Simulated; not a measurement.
```xyz
48
Lattice="5.4210 10.8175 5.4191 5.3513 -0.0016 -5.3461 -5.4325 0.0098 -5.4273" Properties=species:S:1:pos:R:3 pbc="T T T"
Co    0.0027   10.8267    0.0057
Co   -0.0322    5.4171   -5.3769
Co    2.6959    2.7654   -0.0005
Co    8.0821    8.1733    0.0359
Si    2.6477    0.0150   -8.0423
Si    2.6826    5.4245   -2.6596
Co   -0.0315    2.7020   -2.7004
Co    5.3547    8.1099   -2.6639
Co    5.3517    2.7583   -2.6490
Co    5.3866    8.1679    2.7336
Co    2.6750    0.0193   -2.6715
Co    8.0612    5.4273   -2.6350
Co    2.6441    2.6977   -5.3701
Co    2.6789    8.1073    0.0125
Co   -0.0685    0.0234   -5.4042
Co    5.3177    5.4314   -5.3678
Si    1.3119    4.0845   -6.7364
Si    1.3468    9.4941   -1.3538
Si   -1.4325    1.3743   -6.7720
Si    3.9537    6.7823   -6.7355
Si    4.0729    3.9639   -4.1021
Si    4.1077    9.3734    1.2805
Si    1.3167    1.3165   -4.0221
Si    6.7029    6.7245   -3.9856
Co   -3.9834    1.2998   -3.9792
Co    1.4028    6.7077   -3.9428
Si   -1.3958    4.0880   -4.0333
Si    3.9904    9.4960   -3.9969
Si    4.0851    1.4037   -6.6073
Si    4.1200    6.8132   -1.2247
Si    1.2347    3.9688   -1.2709
Si    6.6209    9.3768   -1.2344
Si   -1.3754    1.4823   -4.1378
Si    4.0108    6.8902   -4.1014
Si    1.2487    4.0588   -4.0946
Si    6.6349    9.4667   -4.0581
Si    1.3574    1.3639   -1.2850
Si    6.7436    6.7718   -1.2485
Si    4.1345    4.0209   -1.2168
Si    4.1694    9.4304    4.1659
Si    3.9689    4.1000   -6.7206
Si    4.0038    9.5096   -1.3379
Si    1.2055    1.4769   -6.7108
Si    1.2403    6.8865   -1.3282
Si    6.7220    4.0590   -3.9731
Si    6.7569    9.4685    1.4095
Si    4.0657    1.3599   -3.9877
Si    4.1006    6.7695    1.3949
```

Space group P1; a generated structure, not necessarily the stable one; spin-polarised.

The calculation used DFT PBE, scalar-relativistic, plane waves, PAW.

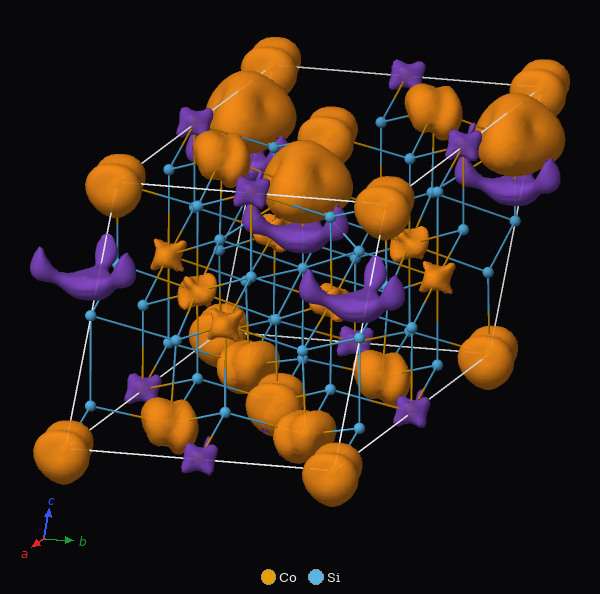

CoSi2. Isosurfaces of the magnetisation density (up minus down) at +0.008 (orange) and −0.008 e/Å³ (purple), seen slightly off an axis. Sticks mark near contacts.

In a PAW calculation such maps are meaningful between the atoms, not at the nuclei.

### Where is the spin, and how is it ordered?

The largest spin moments sit on Co: +0.9 μB (×2) in one cell of 48 atoms, with smaller moments on other sites: Co (up to +0.09 μB): parallel main moments (a ferromagnetic arrangement) in this solution. The cell of the calculation (24 atoms) carries 1.2 μB of net spin moment.

Cost: the PBE single point behind this (24 atoms in its input) took 3.6 min of wall time on 4 threads of Intel Xeon 6975P-C (Granite Rapids), with a peak memory of 2.9 GiB. Command: `dft run input.yaml --threads 4 --pin off --max-ram 9216MiB --backend cpu --events-out ev --progress --plain --runs-dir out`. The host was shared, and the program was a development build.
